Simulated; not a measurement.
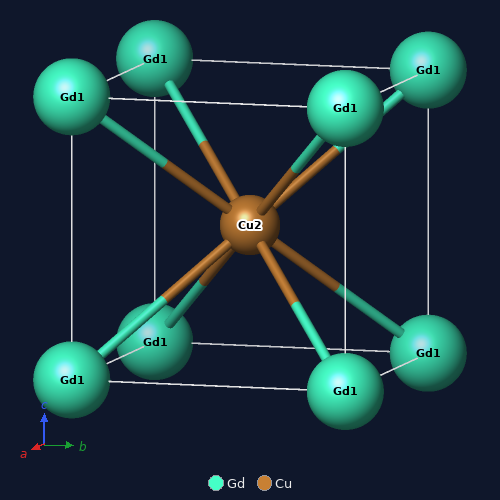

The system is GdCu (Pm-3m, No. 221; 2 atoms in the cell); the picture shows the reference structure. The energy is mapped over volume and the cell's shape. Coordinates scanned: (1) volume per atom; (2) length along [111] over the lengths across it, relative to the cubic cell. Nothing is relaxed (symmetry fixes all fractional coordinates). The grid has 7 × 9 points. Points are written as (first, second). Energies are in meV/atom, from the lowest grid point. Open f shells are treated without U or spin-orbit coupling. Level of theory: DFT PBE, scalar-relativistic, plane waves, PAW. Settings: cutoff 420 eV, k-mesh 14×14×14, gaussian smearing 0.15 eV, spin-polarised.

Its coordinates:

```
CELL_PARAMETERS angstrom
3.51364 0.00000 0.00000
0.00000 3.51364 0.00000
0.00000 0.00000 3.51364
ATOMIC_POSITIONS crystal
Gd 0.00000 0.00000 0.00000
Cu 0.50000 0.50000 0.50000
```

The input of one point:

```yaml
crystal:
  lattice:
    - [3.5136362184, 0.0, 0.0]
    - [0.0, 3.5136362184, 0.0]
    - [0.0, 0.0, 3.5136362184]
  atoms:
    - { symbol: Gd, position: [0.0, 0.0, 0.0], spin: 7.67 }
    - { symbol: Cu, position: [0.5, 0.5, 0.5] }
basis:
  ecutwfc: 420
kpoints:
  mp_grid: { grid: [14, 14, 14] }
hamiltonian:
  xc: pbe
scf:
  occupations: { method: gaussian, width: 0.15 }
output:
  forces: true
  stress: true
  eigenvalues: true
  populations: true
  write_density: true
  write_potential: true
  elf: true
  volumetric_format: npy
magnetization:
  spin_polarized: true
```

Range: volume per atom from 18.22 to 25.16 Å³; length along [111] over the lengths across it, relative to the cubic cell from 0.786 to 2.062.

**What will the energy surface look like?**

The lowest grid point is at (21.69 Å³, 1.000). The highest grid point, (18.22 Å³, 2.062), lies 671 meV/atom above the lowest. Round the minimum the two coordinates are nearly uncoupled.

```tsv
second ↓, first →	18.22	19.38	20.53	21.69	22.85	24.00	25.16
2.062	671	489	362	280	231	209	207
1.828	656	479	357	277	231	210	210
1.620	582	426	321	255	219	208	215
1.436	458	327	244	197	178	181	200
1.273	317	209	145	116	112	129	160
1.128	197	104	54	37	44	70	111
1.000	146	58	13	0	12	42	86
0.886	214	119	68	50	56	82	122
0.786	450	331	258	221	211	221	246
```

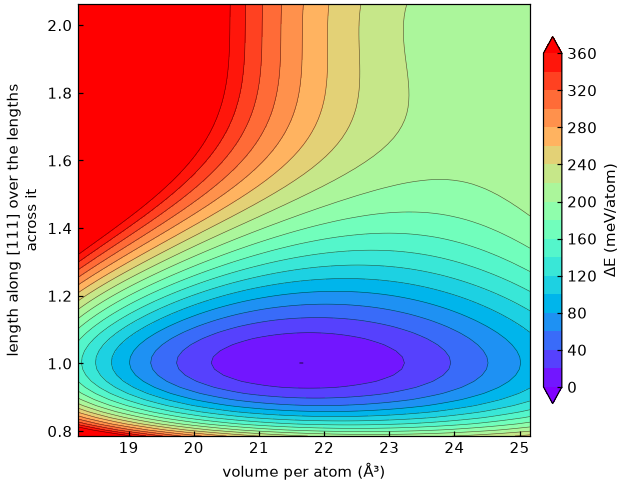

In the figure: filled contours, one colour for all values above the top of the scale. Between grid points the surface is interpolated.

Each point was launched as `dft run input.yaml --threads 4 --pin off --max-ram 10240MiB --backend cpu --events-out ev --progress --plain --runs-dir out`. Time for the 63 points that were run: 30 min on 4 threads of Intel(R) Xeon(R) Processor @ 2.70GHz, with other jobs on the host.
